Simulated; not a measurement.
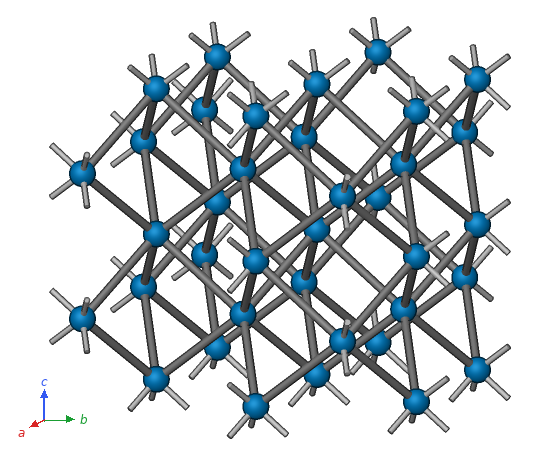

The picture shows a finite piece of the underlying net of a crystal structure, nodes on the atoms' positions. Nodes are coloured by topological kind. Edges to nodes outside the piece are drawn as stubs.

**Describe the net.**

A uninodal 6-connected, three-periodic net. It is the acs net, known from WC.

**Give point symbol and coordination sequence.**

4^9.6^6, sequence 6, 20, 42, 74, 114, 164.

Origin of the net. System LiF (space group P-6m2, No. 187); source of the atomic positions: the geometry relaxed with the program, DFT PBE, scalar-relativistic, plane waves, PAW; the starting structure was generated, so it need not be a known form of this composition. Bonds are taken as F–Li below 2.3 Å. Simplification: prune 0- and 1-connected atoms, fold 2-connected ones into links. Li and F are 6-connected nodes.

The PBE cell relaxation behind this (2 atoms in its input) took 8.9 s of wall time on one thread of Arm Neoverse V1, with a peak memory of 0.27 GiB. The host was shared with other jobs. The program was a development build.
